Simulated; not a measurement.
**AlAs: a changed input and its effect**

System: AlAs (4 atoms in the cell).
Method of the first run: DFT, r2SCAN with spin-orbit coupling, plane waves, PAW.

The structure was built on a prototype by a generator. The geometry comes from this level: r2SCAN (a point of a series of strains). Text and figures count atoms from 1; the logs count them from 0 in places.

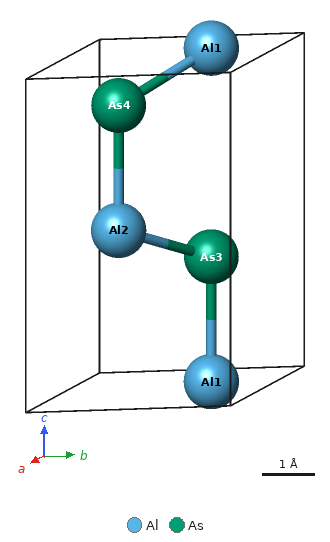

**Figure 1.** The structure (ball-and-stick view of the cell of the calculation, seen slightly off an axis; atoms are numbered from 1 in the order of the input). An atom can appear more than once, as a periodic image.

Input file, the first run:
```yaml
crystal:
  lattice:
    - [4.0069800193, 0.0, 0.0]
    - [-2.0034900097, 3.4701464892, 0.0]
    - [0.0, 0.0, 6.5841380013]
  atoms:
    - { symbol: Al, position: [0.3333333333, 0.6666666667, 0.0002552173] }
    - { symbol: Al, position: [0.6666666667, 0.3333333333, 0.5002552173] }
    - { symbol: As, position: [0.3333333333, 0.6666666667, 0.3747447827] }
    - { symbol: As, position: [0.6666666667, 0.3333333333, 0.8747447827] }
kpoints:
  mp_grid: { grid: [12, 12, 4] }
  band_path:
    path:
      - [0.0, 0.0, 0.0]
      - [0.5, 0.0, 0.0]
      - [0.3333333333, 0.3333333333, 0.0]
      - [0.0, 0.0, 0.5]
      - [0.5, 0.0, 0.5]
      - [0.3333333333, 0.3333333333, 0.5]
      - [0.0, -0.5, 0.372396]
    npoints: 1
hamiltonian:
  xc: r2scan
scf:
  occupations: { method: fixed }
  n_extra_bands: 10
magnetization:
  noncollinear: true
  spin_orbit: true
output:
  forces: true
  stress: true
  eigenvalues: true
```

Hardware: 1 × NVIDIA H100 80GB HBM3, 2 threads of AMD EPYC (Zen 3), 144 GiB of memory available, shared host.

Output, shortened to warnings, some set-up lines, iterations and results (the first run):
```
Basis set: ecut = 500 eV, 2311 PW (Γ), exchange–correlation on 120×120×200 points (64 copies of the dense FFT grid, shifted against one another)
Symmetry: 12 space group operations + 12 with time reversal
k-points: 57 of 576 (time reversal used)
Initial density: superposition of atomic densities (chi_scale 0.1, normalization cell, long waves kept (reshape's long-wave potential 0.00 eV rms))
[...]
SCF iter   1: F=—  HF=-10806.196219 eV  |F-HF|=—  |Δ(HF+E_count)|=         —  Δρ=3.73e-2  dr2=1.55e0  dr2_τ=5.98e-3  dr2_m=0.00e0 (ungated)  ethr=3.10e-3  |M|=0.00e0 …
SCF iter   2: F=—  HF=-10806.123850 eV  |F-HF|=—  |Δ(HF+E_count)|=   7.24e-2  Δρ=2.82e-2  dr2=8.31e-1  dr2_τ=1.18e-3  dr2_m=0.00e0 (ungated)  ethr=3.10e-3  |M|=0.00e0 …
SCF iter   3: F=—  HF=-10806.158152 eV  |F-HF|=—  |Δ(HF+E_count)|=   3.43e-2  Δρ=5.30e-3  dr2=3.12e-2  dr2_τ=1.21e-4  dr2_m=0.00e0 (ungated)  ethr=2.31e-3  |M|=0.00e0 …
SCF iter   4: F=—  HF=-10806.153627 eV  |F-HF|=—  |Δ(HF+E_count)|=   4.52e-3  Δρ=2.09e-3  dr2=4.19e-3  dr2_τ=1.02e-5  dr2_m=0.00e0 (ungated)  ethr=8.68e-5  |M|=0.00e0 …
SCF iter   5: F=—  HF=-10806.155068 eV  |F-HF|=—  |Δ(HF+E_count)|=   1.44e-3  Δρ=3.87e-4  dr2=1.27e-4  dr2_τ=7.72e-7  dr2_m=0.00e0 (ungated)  ethr=1.16e-5  |M|=0.00e0 …
SCF iter   6: F=—  HF=-10806.155032 eV  |F-HF|=—  |Δ(HF+E_count)|=   3.64e-5  Δρ=8.21e-5  dr2=7.99e-6  dr2_τ=1.84e-8  dr2_m=0.00e0 (ungated)  ethr=3.53e-7  |M|=0.00e0 …
SCF iter   7: F=—  HF=-10806.155084 eV  |F-HF|=—  |Δ(HF+E_count)|=   5.21e-5  Δρ=8.71e-6  dr2=7.84e-8  dr2_τ=2.73e-10  dr2_m=0.00e0 (ungated)  ethr=2.78e-10  |M|=0.00e0 …
SCF iter   8: F=-10806.155084 eV  HF=-10806.155084 eV  |F-HF|=2.56e-9  |Δ(HF+E_count)|=   7.25e-8  Δρ=1.69e-6  dr2=3.27e-9  dr2_τ=8.61e-12  dr2_m=0.00e0 (ungated)  …
SCF 1 converged in 8 iterations: F = -10806.155084 eV  dr2 = 3.27e-9
NSCF: frozen V_eff on 7 k-points
SCF converged after 8 iterations
Magnetization: |M| = 0.0000 μB,  M = (+0.0000, +0.0000, +0.0000) μB
Absolute magnetization: 0.0000 μB (∫|m|)
  site 0: m = (+0.0000, +0.0000, +0.0000) μB, |m| = 0.0000 μB  (R = 1.01 Å)
  site 1: m = (+0.0000, +0.0000, +0.0000) μB, |m| = 0.0000 μB  (R = 1.01 Å)
  site 2: m = (+0.0000, +0.0000, +0.0000) μB, |m| = 0.0000 μB  (R = 1.01 Å)
  site 3: m = (+0.0000, +0.0000, +0.0000) μB, |m| = 0.0000 μB  (R = 1.01 Å)
Free energy (F): -10806.155084 eV
Harris-Foulkes:  -10806.155084 eV  (|F-HF|=2.56e-9)
Internal energy: -10806.155084 eV  (E = F + TS)
E sigma→0 (E₀):  -10806.155084 eV
Fermi energy:    6.256025 eV
--- Per-component energies (eV) ---
  E_band       = -557.275278
  E_kinetic    = 253.773934
  E_local      = -4249.885827  (includes V_loc(G=0)·N_el)
  E_nonlocal   = -1319.869401
  E_hartree    = 2273.879611
  E_xc         = -222.486033
  E_vxc        = -231.415632  (∫ρ·V_xc dr)
  E_paw        = -4636.745335  (= ΣΔE_a)
  E_vpaw       = 431.264979  (= ΣTr[D̂ρ^β])
  E_aug_tail   = -0.000014  (compensation charges beyond the density's cutoff)
  E_vtau       = 11.096416  (kinetic-family band-sum trace: ∫τ·v_τ [+ j·A + Jᵃ·Aᵃ] dr)
  E_ewald      = -2901.819685
  E_core_change = -3.002335  (= ΣΔE_core)
  E_smearing   = -0.000000  (= −TS)
  E_closure    = 0.000000  (closes the sum)
  Σ components = -10806.155084   (vs F -10806.155084, Δ=0.00e0)
--- Forces (eV/Å), atoms counted from 1 ---
  atom   1  Al     0.00000000     0.00000000     0.00119848
  atom   2  Al    -0.00000000    -0.00000000     0.00119848
  atom   3  As     0.00000000     0.00000000    -0.00123825
  atom   4  As    -0.00000000    -0.00000000    -0.00123825
  max |Σ_I F_I| component: 7.95e-5 eV/Å
--- Stress (GPa, compression-positive) ---
       -0.049029       0.000000       0.000000
        0.000000      -0.049029      -0.000000
        0.000000      -0.000000       0.073478
  P = ⅓ Tr σ = -0.0082 GPa (-0.082 kbar)
```

The input of the second run differs as follows (lines with − go, lines with + come):
```diff
-    - [4.0069800193, 0.0, 0.0]
-    - [-2.0034900097, 3.4701464892, 0.0]
-    - [0.0, 0.0, 6.5841380013]
+    - [4.1271894199, 0.0, 0.0]
+    - [-2.06359471, 3.5742508839, 0.0]
+    - [0.0, 0.0, 6.5054062274]
-    - { symbol: Al, position: [0.3333333333, 0.6666666667, 0.0002552173] }
-    - { symbol: Al, position: [0.6666666667, 0.3333333333, 0.5002552173] }
-    - { symbol: As, position: [0.3333333333, 0.6666666667, 0.3747447827] }
-    - { symbol: As, position: [0.6666666667, 0.3333333333, 0.8747447827] }
+    - { symbol: Al, position: [0.3333333333, 0.6666666667, -0.0025576197] }
+    - { symbol: Al, position: [0.6666666667, 0.3333333333, 0.4974423803] }
+    - { symbol: As, position: [0.3333333333, 0.6666666667, 0.3775576197] }
+    - { symbol: As, position: [0.6666666667, 0.3333333333, 0.8775576197] }
-      - [0.0, -0.5, 0.372396]
-  occupations: { method: fixed }
+  occupations: { method: fermi_dirac, width: 0.02 }
+  write_density: true
+  write_potential: true
+  elf: true
+  volumetric_format: npy
```

What does this change do to the results?

With the same functional and potentials, the second run lies 21.9 meV per atom higher (other lines of the input change too). The gap on the mesh goes from 2.03 to 1.56 eV. The pressure goes from −0.01 to −3.18 GPa. The volume per atom goes from 22.89 to 23.99 Å³. The number of SCF iterations is the same. The plane waves at Γ go from 2311 to 2429. On the same kind of shared host the second run took about 1.9 times as long.

Output, shortened to warnings, some set-up lines, iterations and results (the second run):
```
Basis set: ecut = 500 eV, 2429 PW (Γ), exchange–correlation on 128×128×192 points (64 copies of the dense FFT grid, shifted against one another)
Symmetry: 12 space group operations + 12 with time reversal
k-points: 57 of 576 (time reversal used)
Initial density: superposition of atomic densities (chi_scale 0.1, normalization cell, long waves kept (reshape's long-wave potential 0.00 eV rms))
[...]
SCF iter   1: F=—  HF=-10806.123180 eV  |F-HF|=—  |Δ(HF+E_count)|=         —  Δρ=3.56e-2  dr2=1.52e0  dr2_τ=5.15e-3  dr2_m=0.00e0 (ungated)  ethr=3.10e-3  |M|=0.00e0 …
SCF iter   2: F=—  HF=-10806.041694 eV  |F-HF|=—  |Δ(HF+E_count)|=   8.15e-2  Δρ=2.69e-2  dr2=8.10e-1  dr2_τ=1.07e-3  dr2_m=0.00e0 (ungated)  ethr=3.10e-3  |M|=0.00e0 …
SCF iter   3: F=—  HF=-10806.070232 eV  |F-HF|=—  |Δ(HF+E_count)|=   2.85e-2  Δρ=5.16e-3  dr2=3.08e-2  dr2_τ=1.15e-4  dr2_m=0.00e0 (ungated)  ethr=2.25e-3  |M|=0.00e0 …
SCF iter   4: F=—  HF=-10806.066031 eV  |F-HF|=—  |Δ(HF+E_count)|=   4.20e-3  Δρ=2.04e-3  dr2=4.48e-3  dr2_τ=9.56e-6  dr2_m=0.00e0 (ungated)  ethr=8.57e-5  |M|=0.00e0 …
SCF iter   5: F=—  HF=-10806.067456 eV  |F-HF|=—  |Δ(HF+E_count)|=   1.43e-3  Δρ=3.99e-4  dr2=1.44e-4  dr2_τ=8.33e-7  dr2_m=0.00e0 (ungated)  ethr=1.24e-5  |M|=0.00e0 …
SCF iter   6: F=—  HF=-10806.067437 eV  |F-HF|=—  |Δ(HF+E_count)|=   1.87e-5  Δρ=8.48e-5  dr2=1.06e-5  dr2_τ=1.98e-8  dr2_m=0.00e0 (ungated)  ethr=4.00e-7  |M|=0.00e0 …
SCF iter   7: F=—  HF=-10806.067520 eV  |F-HF|=—  |Δ(HF+E_count)|=   8.24e-5  Δρ=9.60e-6  dr2=9.77e-8  dr2_τ=2.87e-10  dr2_m=0.00e0 (ungated)  ethr=2.78e-10  |M|=0.00e0 …
SCF iter   8: F=-10806.067520 eV  HF=-10806.067520 eV  |F-HF|=2.86e-9  |Δ(HF+E_count)|=   9.93e-8  Δρ=1.85e-6  dr2=4.21e-9  dr2_τ=9.68e-12  dr2_m=0.00e0 (ungated)  …
SCF 1 converged in 8 iterations: F = -10806.067520 eV  dr2 = 4.21e-9
NSCF: frozen V_eff on 6 k-points
SCF converged after 8 iterations
Magnetization: |M| = 0.0000 μB,  M = (+0.0000, +0.0000, +0.0000) μB
Absolute magnetization: 0.0000 μB (∫|m|)
  site 0: m = (+0.0000, +0.0000, +0.0000) μB, |m| = 0.0000 μB  (R = 1.02 Å)
  site 1: m = (+0.0000, +0.0000, +0.0000) μB, |m| = 0.0000 μB  (R = 1.02 Å)
  site 2: m = (+0.0000, +0.0000, +0.0000) μB, |m| = 0.0000 μB  (R = 1.02 Å)
  site 3: m = (+0.0000, +0.0000, +0.0000) μB, |m| = 0.0000 μB  (R = 1.02 Å)
Free energy (F): -10806.067520 eV
Harris-Foulkes:  -10806.067520 eV  (|F-HF|=2.86e-9)
Internal energy: -10806.067520 eV  (E = F + TS)
E sigma→0 (E₀):  -10806.067520 eV
Fermi energy:    6.571983 eV
--- Per-component energies (eV) ---
  E_band       = -573.363654
  E_kinetic    = 251.056298
  E_local      = -4323.979174  (includes V_loc(G=0)·N_el)
  E_nonlocal   = -1320.164842
  E_hartree    = 2303.560277
  E_xc         = -221.165852
  E_vxc        = -229.654766  (∫ρ·V_xc dr)
  E_paw        = -4636.672792  (= ΣΔE_a)
  E_vpaw       = 431.182420  (= ΣTr[D̂ρ^β])
  E_aug_tail   = -0.000013  (compensation charges beyond the density's cutoff)
  E_vtau       = 11.074267  (kinetic-family band-sum trace: ∫τ·v_τ [+ j·A + Jᵃ·Aᵃ] dr)
  E_ewald      = -2855.699087
  E_core_change = -3.002335  (= ΣΔE_core)
  E_smearing   = -0.000000  (= −TS)
  E_closure    = -0.000000  (closes the sum)
  Σ components = -10806.067520   (vs F -10806.067520, Δ=0.00e0)
--- Forces (eV/Å), atoms counted from 1 ---
  atom   1  Al    -0.00000000    -0.00000000    -0.00015519
  atom   2  Al     0.00000000     0.00000000    -0.00015519
  atom   3  As    -0.00000000    -0.00000000     0.00014003
  atom   4  As     0.00000000     0.00000000     0.00014003
  max |Σ_I F_I| component: 3.03e-5 eV/Å
--- Stress (GPa, compression-positive) ---
       -4.793916      -0.000000       0.000000
        0.000000      -4.793916      -0.000000
        0.000000      -0.000000       0.055044
  P = ⅓ Tr σ = -3.1776 GPa (-31.776 kbar)
```

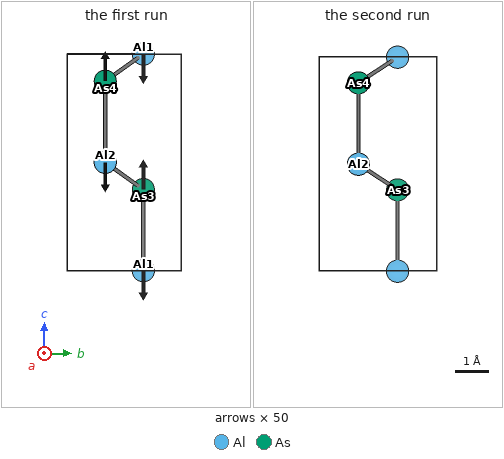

**Figure 2.** The two input geometries at one scale (ball-and-stick view of the cell of the calculation, along the a axis). The black arrows on the first give the shifts of the atoms relative to the cell, with their mean removed, magnified 50 times. The largest moves relative to the cell, 0.018 Å, are those of Al1, Al2, As3 and As4. Largest moves by element: Al 0.018 Å, As 0.018 Å. (The mean shift of all atoms is removed.) The volume changes by +4.8 %, with a = b 4.007 → 4.127 Å (+3.0 %), c 6.584 → 6.505 Å (−1.2 %). Among the contacts that change: Al1–As4 2.457 → 2.507 Å, Al1–As3 2.466 → 2.473 Å.

The two runs side by side:

```tsv
quantity	the first run	the second run
outcome	converged	converged
free energy per atom (eV)	−2701.5388	−2701.5169
gap on the mesh (eV)	2.03	1.56
net moment of the cell (μB)	0.00	0.00
absolute moment of the cell (μB)	0.00	0.00
pressure (GPa)	−0.01	−3.18
volume per atom (Å³)	22.89	23.99
largest force (eV/Å)	0.001	0.000
SCF iterations	8	8
irreducible k-points	57	57
plane waves at Γ	2311	2429
wall time (shared host)	8.4 s	16 s
```
